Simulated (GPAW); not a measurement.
## Si(111), 5 bilayers, H below, OH above: work function by functional and basis

Aim: the work function of both faces of Si(111), 5 bilayers, H below, OH above, and its spread over functionals and bases. Where a layer proves gapped, the work function hangs on where the smearing puts the Fermi level, and the band edges take its place.

Main program and level: GPAW 26.7.0; GPAW, PAW setups; slab in vacuum, relaxation, in the first sound run; inputs show where later runs differ.

**1. Set-up**

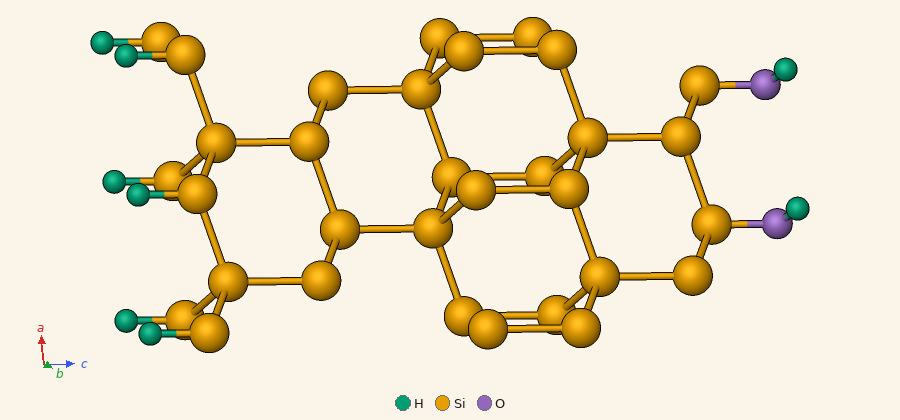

The starting structure, seen from the side, with the c axis across the page (hydrogen teal, silicon orange, oxygen purple). 2×1×1 cells are drawn. Some periodic images of atoms are drawn too.

The cell holds 13 atoms: 2 H, 10 Si and 1 O. Cell: a = 3.868 Å, b = 3.868 Å, c = 30.992 Å, α = 90.0°, β = 90.0°, γ = 120.0°. Vacuum lies along c.

**2. Relaxation**

The atoms are relaxed first, since the surface dipole, and with it the work function, follows the positions of the outer layers.

File run.py:

```python
import json
import numpy as np
from ase import Atoms
from ase.constraints import FixAtoms
from ase.optimize import BFGS
from gpaw import GPAW, PW

slab = Atoms(
    ['H', 'Si', 'Si', 'Si', 'Si', 'Si', 'Si', 'Si', 'Si', 'Si', 'Si', 'O', 'H'],
    positions=[
        [0.00000, 0.00000, 7.00000],
        [0.00000, 0.00000, 8.50000],
        [-0.00000, 2.23312, 9.28953],
        [-0.00000, 2.23312, 11.65811],
        [1.93394, 1.11656, 12.44763],
        [1.93394, 1.11656, 14.81621],
        [0.00000, 0.00000, 15.60574],
        [0.00000, 0.00000, 17.97432],
        [-0.00000, 2.23312, 18.76384],
        [-0.00000, 2.23312, 21.13242],
        [1.93394, 1.11656, 21.92195],
        [1.93394, 1.11656, 23.59195],
        [1.93394, 1.99656, 23.99195]],
    cell=[[3.86787, 0.0, 0.0], [-1.93394, 3.34968, 0.0], [0.0, 0.0, 30.99195]],
    pbc=[True, True, False])

slab.calc = GPAW(mode=PW(500), xc='PBE', kpts={'size': (9, 9, 1), 'gamma': True},
                 occupations={'name': 'fermi-dirac', 'width': 0.1}, nbands='200%',
                 convergence={'density': 1e-05}, maxiter=200,
                 poissonsolver={'dipolelayer': 'xy'},
                 symmetry={'tolerance': 1e-3}, txt='slab.txt')
result = {}
slab.set_constraint(FixAtoms([]))
path = []
opt = BFGS(slab, maxstep=0.2)
opt.attach(lambda: path.append((slab.get_potential_energy(), slab.positions.tolist(), slab.get_forces().tolist())))
result['relaxed'] = bool(opt.run(fmax=0.03, steps=40))
result['path'] = path
energy = slab.get_potential_energy()
fermi = slab.calc.get_fermi_level()
v = slab.calc.get_electrostatic_potential().mean((0, 1)) - fermi
n = slab.calc.get_pseudo_density().mean((0, 1))
L = slab.cell[2, 2]
z = np.arange(len(v)) * L / len(v)
low, high = slab.positions[:, 2].min(), slab.positions[:, 2].max()
below, above = np.interp([low - 4.8, high + 4.8], z, v)
slopes = [np.interp(x, z, np.gradient(v, z)) for x in (low - 4.8, high + 4.8)]
eps = np.array([[slab.calc.get_eigenvalues(k, s) for k in range(len(slab.calc.get_ibz_k_points()))]
                for s in range(slab.calc.get_number_of_spins())]) - fermi
top, bottom = eps[eps < 0].max(), eps[eps > 0].min()
dipole = slab.get_dipole_moment()[2]
print(f'energy {energy:.4f} eV, Fermi level {fermi:.4f} eV, dipole {dipole:.5f} e A')
print(f'potential 4.8 A off the faces, from the Fermi level: lower {below:.4f} eV, upper {above:.4f} eV')
print(f'slope of the potential there: lower {slopes[0]:.5f}, upper {slopes[1]:.5f} eV/A')
print(f'nearest levels on the mesh: {top:.4f} and {bottom:.4f} eV')
print('magnetic moment', round(slab.get_magnetic_moment(), 3))
result.update(energy=energy, fermi=fermi, dipole=dipole, below=below, above=above, slopes=slopes, edges=[top, bottom],
              z=z.tolist(), v=v.tolist(), n=n.tolist(), positions=slab.positions.tolist(),
              forces=slab.get_forces(apply_constraint=False).tolist(), moments=slab.get_magnetic_moments().tolist())
json.dump(result, open('result.json', 'w'))
```

Started as:

```console
$ OMP_NUM_THREADS=1 OPENBLAS_NUM_THREADS=1 python run.py
```

Log:

```text
Step          Energy          fmax
BFGS:    0      -68.279712        0.834237
BFGS:    1      -68.295373        0.287635
BFGS:    2      -68.297655        0.123984
BFGS:    3      -68.298349        0.117355
BFGS:    4      -68.299856        0.158337
BFGS:    5      -68.301188        0.148753
BFGS:    6      -68.302437        0.117435
BFGS:    7      -68.303652        0.104000
BFGS:    8      -68.304951        0.122696
BFGS:    9      -68.306397        0.144582
BFGS:   10      -68.307810        0.111307
BFGS:   11      -68.308847        0.100241
BFGS:   12      -68.309432        0.064284
BFGS:   13      -68.309750        0.057048
BFGS:   14      -68.309999        0.046349
BFGS:   15      -68.310233        0.049653
BFGS:   16      -68.310437        0.035266
BFGS:   17      -68.310597        0.032777
BFGS:   18      -68.310707        0.031829
BFGS:   19      -68.310787        0.028248
energy -68.3096 eV, Fermi level 0.9987 eV, dipole 0.01288 e A
potential 4.8 A off the faces, from the Fermi level: lower 4.2711 eV, upper 4.0925 eV
slope of the potential there: lower 0.00034, upper 0.00088 eV/A
nearest levels on the mesh: -0.3249 and 0.4475 eV
magnetic moment 0.0
```

Run time: 2 h. Hardware: 1 thread of Arm Neoverse N1, shared host; peak memory 0.58 GiB.

Step by step:

| step | energy less that of the first step (eV) | largest force (eV/Å) |
| --- | --- | --- |
| 1 | 0.0000 | 0.8342 |
| 2 | -0.0158 | 0.2876 |
| 3 | -0.0181 | 0.1240 |
| 4 | -0.0188 | 0.1174 |
| 5 | -0.0203 | 0.1583 |
| 6 | -0.0216 | 0.1488 |
| 7 | -0.0228 | 0.1174 |
| 8 | -0.0240 | 0.1040 |
| 9 | -0.0253 | 0.1227 |
| 10 | -0.0268 | 0.1446 |
| 11 | -0.0282 | 0.1113 |
| 12 | -0.0293 | 0.1002 |
| 13 | -0.0299 | 0.0643 |
| 14 | -0.0302 | 0.0570 |
| 15 | -0.0304 | 0.0463 |
| 16 | -0.0306 | 0.0497 |
| 17 | -0.0308 | 0.0353 |
| 18 | -0.0310 | 0.0328 |
| 19 | -0.0311 | 0.0318 |
| 20 | -0.0312 | 0.0282 |

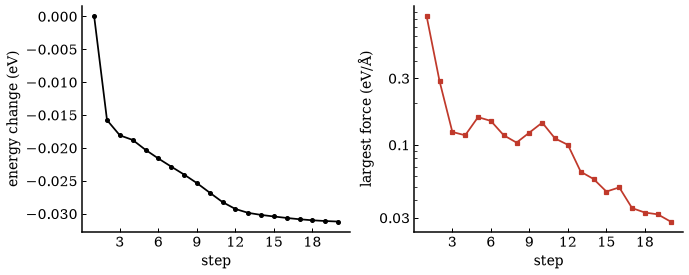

Energy and largest force along the relaxation.

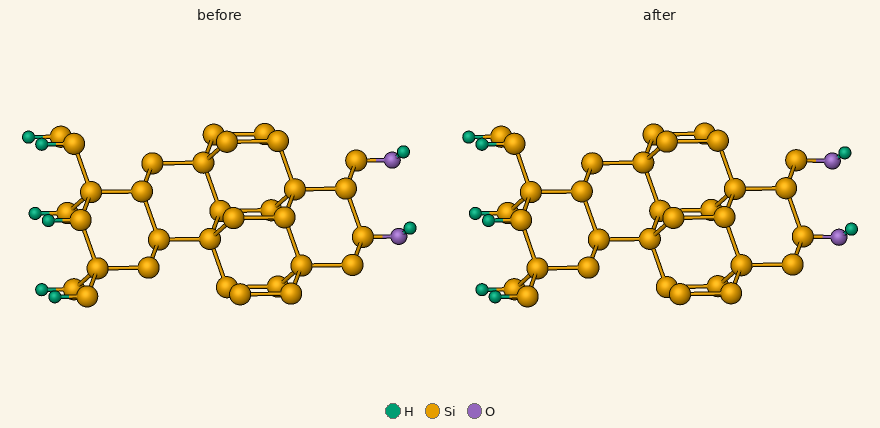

The structure before and after the relaxation, drawn at the same scale.

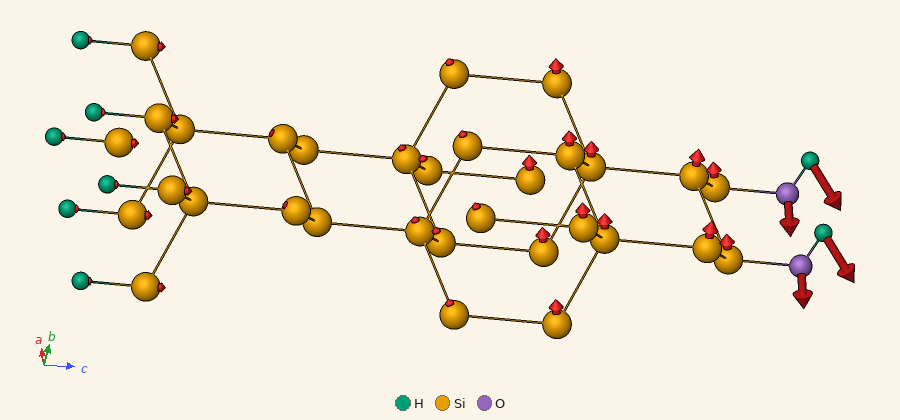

Displacements in the relaxation, exaggerated; the longest in the cell stands for 0.14 Å. 2×1×1 cells are drawn. Some periodic images of atoms are drawn too.

The atoms that moved most (Å):

```
atom     dx      dy      dz  length
 H13  0.000  -0.109   0.081   0.136
 O12  0.000  -0.090   0.018   0.092
Si10  0.000   0.044   0.001   0.044
Si11  0.000   0.039  -0.008   0.040
 Si9  0.000   0.039  -0.005   0.040
 Si8  0.000   0.037  -0.007   0.038
 Si2  0.000   0.001   0.019   0.019
 Si7  0.000   0.014  -0.007   0.016
```

This step gave:

- dipole along the normal: 0.01288 e·Å
- levels nearest the Fermi level on the mesh: -0.3249, 0.4475 eV from the Fermi level
- upper work function: 4.092 eV
- lower work function: 4.271 eV
- upper ionisation energy: 4.417 eV

The electrostatic potential energy of an electron (without an applied field's), less the Fermi level, planar mean oscillates, so the rows of the table below give means over windows of 3.15 Å about each position, cut where the curve ends. Its maxima inside the range that stand out by 2 % of the span (Å: eV): 10.5: 1.68, 13.7: 1.70, 16.8: 1.71, 20.0: 1.73, 23.1: 1.49. Its minima: 8.7: -12.2, 11.8: -12.0, 15.4: -12.0, 18.6: -12.0, 21.7: -11.9, 23.6: -4.03.

Electrostatic potential energy of an electron (without an applied field's), less the Fermi level, planar mean against z; means over each step:

```csv
z (Å),"electrostatic potential energy of an electron (without an applied field's), less the Fermi level, planar mean (eV)"
1.57,4.27
4.72,4.24
7.87,-3.79
11.02,-5.49
14.17,-5.47
17.32,-5.47
20.47,-5.41
23.62,-0.210
26.77,4.08
29.92,4.10
```

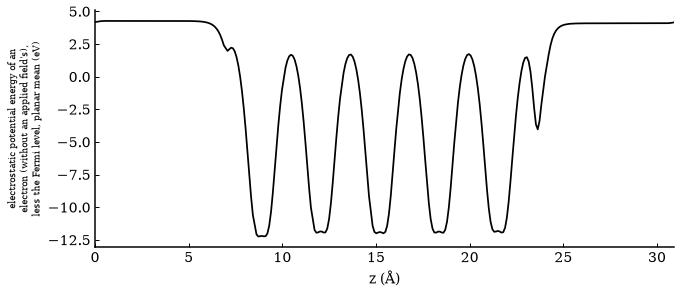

Electrostatic potential energy of an electron (without an applied field's), less the Fermi level, planar mean against z.

The pseudo valence density, planar mean oscillates, so the rows of the table below give means over windows of 3.1 Å about each position, cut where the curve ends. Its maxima inside the range that stand out by 2 % of the span (Å: e/Å³): 8.9: 0.321, 12.0: 0.317, 15.1: 0.311, 18.4: 0.316, 21.5: 0.325, 23.6: 0.575. Its minima: 10.5: 0.119, 13.6: 0.120, 16.9: 0.120, 20.0: 0.118, 22.7: 0.144.

Pseudo valence density, planar mean against z; means over each step:

| z (Å) | pseudo valence density, planar mean (e/Å³) |
| --- | --- |
| 1.55 | 0 |
| 4.65 | 0.00139 |
| 7.75 | 0.160 |
| 10.85 | 0.195 |
| 13.95 | 0.194 |
| 17.05 | 0.194 |
| 20.15 | 0.194 |
| 23.25 | 0.254 |
| 26.35 | 0.00188 |
| 29.45 | 0 |

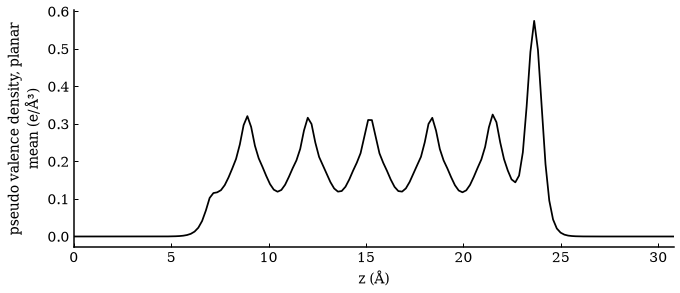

Pseudo valence density, planar mean, plotted against z.

The relaxation lowered the energy of the cell by 0.0312 eV (energies extrapolated to zero smearing; the optimiser's log prints free energies). The largest force left on a free atom is 0.028 eV/Å.

**3. Plane waves, PBE**

With the geometry fixed, the planar mean of the potential gives the vacuum level on each side.

This step: GPAW, PAW setups; slab in vacuum (GPAW 26.7.0).

Edit run.py of step 2 so:

```diff
@@ -3,4 +3,2 @@
 from ase import Atoms
-from ase.constraints import FixAtoms
-from ase.optimize import BFGS
 from gpaw import GPAW, PW
@@ -10,15 +8,15 @@
     positions=[
-        [0.00000, 0.00000, 7.00000],
-        [0.00000, 0.00000, 8.50000],
-        [-0.00000, 2.23312, 9.28953],
-        [-0.00000, 2.23312, 11.65811],
-        [1.93394, 1.11656, 12.44763],
-        [1.93394, 1.11656, 14.81621],
-        [0.00000, 0.00000, 15.60574],
-        [0.00000, 0.00000, 17.97432],
-        [-0.00000, 2.23312, 18.76384],
-        [-0.00000, 2.23312, 21.13242],
-        [1.93394, 1.11656, 21.92195],
-        [1.93394, 1.11656, 23.59195],
-        [1.93394, 1.99656, 23.99195]],
+        [-0.00000, 0.00090, 7.01123],
+        [-0.00000, 0.00101, 8.51879],
+        [-0.00000, 2.23445, 9.28246],
+        [-0.00000, 2.23670, 11.64985],
+        [1.93394, 1.12103, 12.44153],
+        [1.93394, 1.12861, 14.80980],
+        [-0.00000, 0.01397, 15.59863],
+        [-0.00000, 0.03724, 17.96753],
+        [-0.00000, 2.27255, 18.75872],
+        [-0.00000, 2.27734, 21.13350],
+        [1.93394, 1.15568, 21.91399],
+        [1.93394, 1.02683, 23.61018],
+        [1.93394, 1.88728, 24.07267]],
     cell=[[3.86787, 0.0, 0.0], [-1.93394, 3.34968, 0.0], [0.0, 0.0, 30.99195]],
@@ -32,8 +30,2 @@
 result = {}
-slab.set_constraint(FixAtoms([]))
-path = []
-opt = BFGS(slab, maxstep=0.2)
-opt.attach(lambda: path.append((slab.get_potential_energy(), slab.positions.tolist(), slab.get_forces().tolist())))
-result['relaxed'] = bool(opt.run(fmax=0.03, steps=40))
-result['path'] = path
 energy = slab.get_potential_energy()
```

Log:

```text
energy -68.3096 eV, Fermi level 0.9987 eV, dipole 0.01279 e A
potential 4.8 A off the faces, from the Fermi level: lower 4.2710 eV, upper 4.0925 eV
slope of the potential there: lower 0.00034, upper 0.00088 eV/A
nearest levels on the mesh: -0.3249 and 0.4474 eV
magnetic moment 0.0
```

It took 14 min on 1 thread; peak memory 0.55 GiB.

Numbers from this step:

- dipole along the normal: 0.01279 e·Å
- levels nearest the Fermi level on the mesh: -0.3249, 0.4474 eV from the Fermi level
- upper work function: 4.093 eV

The electrostatic potential energy of an electron (without an applied field's), less the Fermi level, planar mean oscillates, so the rows of the table below give means over windows of 3.15 Å about each position, cut where the curve ends. Its maxima inside the range that stand out by 2 % of the span (Å: eV): 10.5: 1.68, 13.7: 1.70, 16.8: 1.71, 20.0: 1.73, 23.1: 1.49. Its minima: 8.7: -12.2, 11.8: -12.0, 15.4: -12.0, 18.6: -12.0, 21.7: -11.9, 23.6: -4.03.

Electrostatic potential energy of an electron (without an applied field's), less the Fermi level, planar mean against z; means over each step:

| z (Å) | electrostatic potential energy of an electron (without an applied field's), less the Fermi level, planar mean (eV) |
| --- | --- |
| 1.57 | 4.27 |
| 4.72 | 4.24 |
| 7.87 | -3.79 |
| 11.02 | -5.49 |
| 14.17 | -5.47 |
| 17.32 | -5.47 |
| 20.47 | -5.41 |
| 23.62 | -0.210 |
| 26.77 | 4.08 |
| 29.92 | 4.10 |

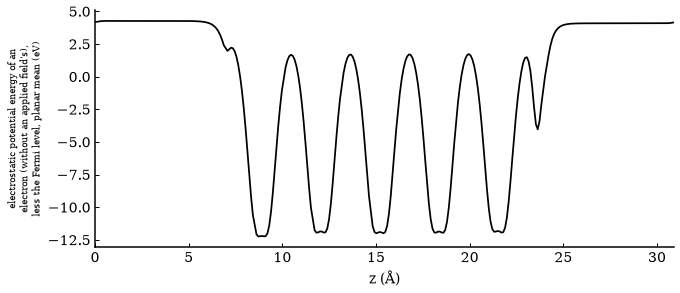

Electrostatic potential energy of an electron (without an applied field's), less the Fermi level, planar mean against z.

The pseudo valence density, planar mean oscillates, so the rows of the table below give means over windows of 3.1 Å about each position, cut where the curve ends. Its maxima inside the range that stand out by 2 % of the span (Å: e/Å³): 8.9: 0.321, 12.0: 0.317, 15.1: 0.311, 18.4: 0.316, 21.5: 0.325, 23.6: 0.575. Its minima: 10.5: 0.119, 13.6: 0.120, 16.9: 0.120, 20.0: 0.118, 22.7: 0.144.

The pseudo valence density, planar mean by z; means over each step:

```csv
z (Å),"pseudo valence density, planar mean (e/Å³)"
1.55,0
4.65,0.00139
7.75,0.160
10.85,0.195
13.95,0.194
17.05,0.194
20.15,0.194
23.25,0.254
26.35,0.00188
29.45,0
```

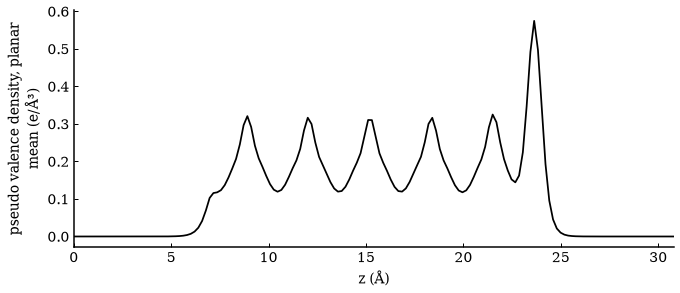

Pseudo valence density, planar mean against z.

The layer is gapped, so the Fermi level lies somewhere inside the gap, set by smearing and numerics, and these work functions are no property of the material; the band edges below the vacuum level are. The potential is flat to 8.8e-4 eV/Å where it is read, so the vacuum is wide enough.

**4. Self-consistent run: xc = "LDA"**

The same geometry under LDA, to see how far the functional moves the levels against the vacuum.

Edit run.py of step 3 so:

```diff
@@ -24,3 +24,3 @@
 
-slab.calc = GPAW(mode=PW(500), xc='PBE', kpts={'size': (9, 9, 1), 'gamma': True},
+slab.calc = GPAW(mode=PW(500), xc='LDA', kpts={'size': (9, 9, 1), 'gamma': True},
                  occupations={'name': 'fermi-dirac', 'width': 0.1}, nbands='200%',
```

Log:

```text
energy -74.3814 eV, Fermi level 0.8030 eV, dipole 0.00873 e A
potential 4.8 A off the faces, from the Fermi level: lower 4.4032 eV, upper 4.2814 eV
slope of the potential there: lower 0.00035, upper 0.00085 eV/A
nearest levels on the mesh: -0.2732 and 0.3954 eV
magnetic moment 0.0
```

It took 15 min on 1 thread; peak memory 0.56 GiB.

This step gave:

- dipole along the normal: 0.008732 e·Å
- levels nearest the Fermi level on the mesh: -0.2732, 0.3954 eV from the Fermi level
- upper work function: 4.281 eV
- lower work function: 4.403 eV
- upper ionisation energy: 4.555 eV

The electrostatic potential energy of an electron (without an applied field's), less the Fermi level, planar mean oscillates, so the rows of the table below give means over windows of 3.15 Å about each position, cut where the curve ends. Its maxima inside the range that stand out by 2 % of the span (Å: eV): 10.5: 1.90, 13.7: 1.92, 16.8: 1.93, 20.0: 1.96, 23.1: 1.76. Its minima: 8.7: -12.0, 11.8: -11.7, 15.4: -11.8, 18.6: -11.7, 21.7: -11.7, 23.6: -3.83.

Table of electrostatic potential energy of an electron (without an applied field's), less the Fermi level, planar mean by z; means over each step:

```csv
z (Å),"electrostatic potential energy of an electron (without an applied field's), less the Fermi level, planar mean (eV)"
1.57,4.40
4.72,4.37
7.87,-3.61
11.02,-5.27
14.17,-5.24
17.32,-5.24
20.47,-5.18
23.62,0.0121
26.77,4.27
29.92,4.28
```

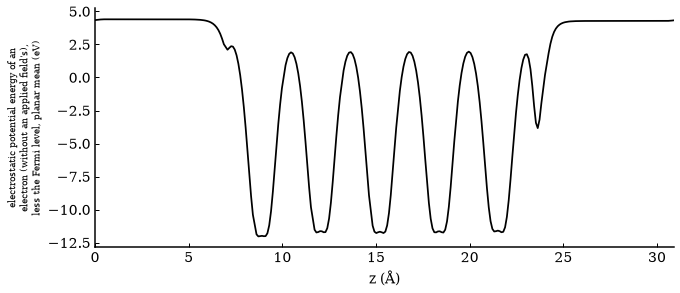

Electrostatic potential energy of an electron (without an applied field's), less the Fermi level, planar mean, plotted against z.

The pseudo valence density, planar mean oscillates, so the rows of the table below give means over windows of 3.1 Å about each position, cut where the curve ends. Its maxima inside the range that stand out by 2 % of the span (Å: e/Å³): 8.9: 0.321, 12.0: 0.317, 15.1: 0.311, 18.4: 0.317, 21.5: 0.325, 23.6: 0.575. Its minima: 10.5: 0.119, 13.6: 0.119, 16.9: 0.119, 20.0: 0.117, 22.7: 0.146.

Table of pseudo valence density, planar mean by z; means over each step:

```csv
z (Å),"pseudo valence density, planar mean (e/Å³)"
1.55,0
4.65,0.00142
7.75,0.160
10.85,0.195
13.95,0.194
17.05,0.194
20.15,0.194
23.25,0.254
26.35,0.00190
29.45,0
```

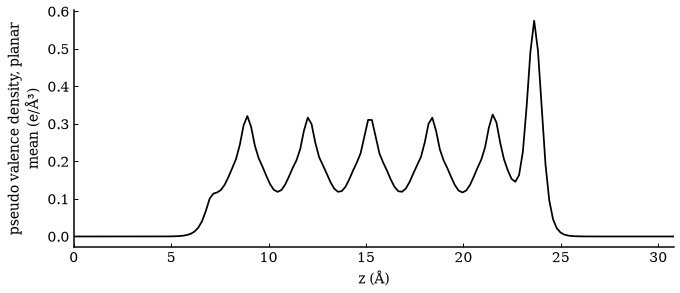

Pseudo valence density, planar mean, plotted against z.

Force by atom:

| atom | x (eV/Å) | y (eV/Å) | z (eV/Å) | size |
| --- | --- | --- | --- | --- |
| H1 | 0.000 | 0.002 | 0.007 | 0.007 |
| Si2 | 0.000 | 0.002 | 0.242 | 0.242 |
| Si3 | 0.000 | 0.002 | 0.032 | 0.032 |
| Si4 | 0.000 | 0.004 | -0.005 | 0.007 |
| Si5 | 0.000 | 0.006 | -0.010 | 0.012 |
| Si6 | 0.000 | 0.007 | -0.004 | 0.008 |
| Si7 | 0.000 | 0.011 | 0.011 | 0.015 |
| Si8 | 0.000 | -0.005 | 0.014 | 0.015 |
| Si9 | 0.000 | 0.009 | 0.017 | 0.019 |
| Si10 | 0.000 | -0.020 | 0.035 | 0.040 |
| Si11 | 0.000 | -0.054 | 0.331 | 0.336 |
| O12 | 0.000 | -0.095 | -0.704 | 0.711 |
| H13 | 0.000 | 0.132 | 0.058 | 0.144 |

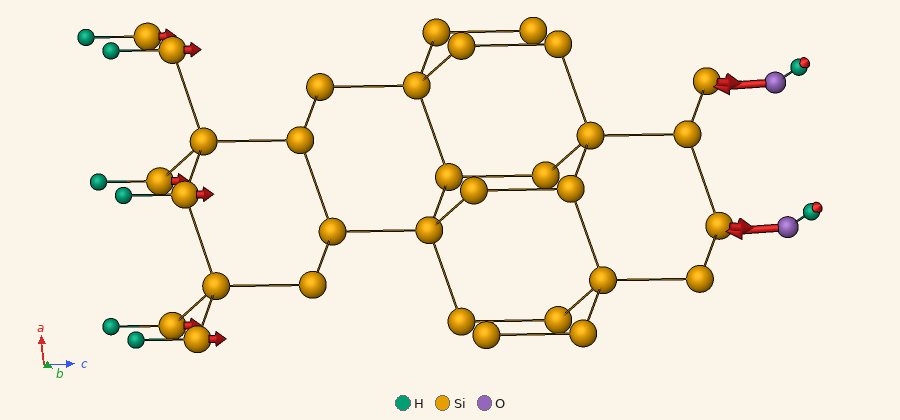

Force as arrows, the longest 0.711 eV/Å. 2×1×1 cells are drawn. Some periodic images of atoms are drawn too.

The highest filled level lies 0.273 eV under the Fermi level, so the ionisation energy from the upper face is 4.281 + 0.273 = 4.555 eV, against 4.417 eV in the base run.

[end of part 1 of 2]

[Logs are printed without paths, hosts, clocks, repeated set-up lines and the standing remarks that a program may print on its own settings, such as how far it seeks lower states.]

[Hosts, paths, dates, database ids (printed as entryN), source tags and the programs' standing remarks are cut or masked in the printed files.]
